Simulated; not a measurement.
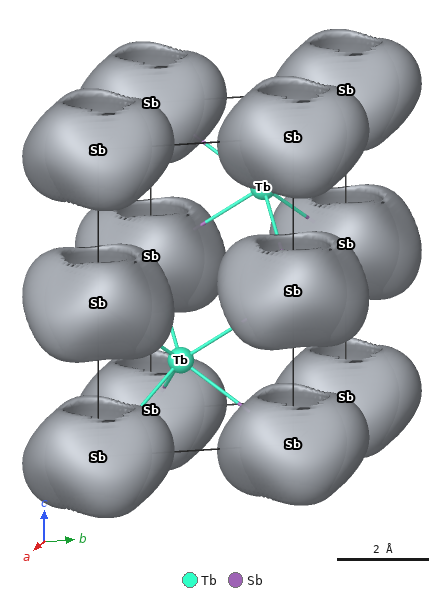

*TbSb. Isosurface of the electron localisation function at 0.55 (grey), seen slightly off an axis. Core shells and regions of very low density are left out. Sticks mark near contacts.*

Space group P6₃/mmc; a generated structure, not necessarily the stable one; computed without spin polarisation; no Hubbard U on the f states and no spin–orbit coupling.

All numbers below come from DFT PBE, scalar-relativistic, plane waves, PAW; 4f electrons in the core of a trivalent norm-conserving potential.

In a pseudopotential calculation such maps are meaningful between the atoms, not at the nuclei.

### Where are the electrons localised?

At this value the surface marks out two regions wrapped around Sb (the valence shell of each), counted in one cell of 4 atoms. Regions shared between cells count once.

Values along some short contacts:
Tb–Sb (3.10 Å): the ELF peaks at about 0.60 in the valence shell of Sb, 1.3 Å from its nucleus, and drops to about 0.15 between the two atoms.

Run time: the PBE cell relaxation behind this (4 atoms in its input) took 3 min of wall time on one thread of Arm Neoverse V2, with a peak memory of 0.71 GiB. The host was shared, so the time is rough. The program was a development build.
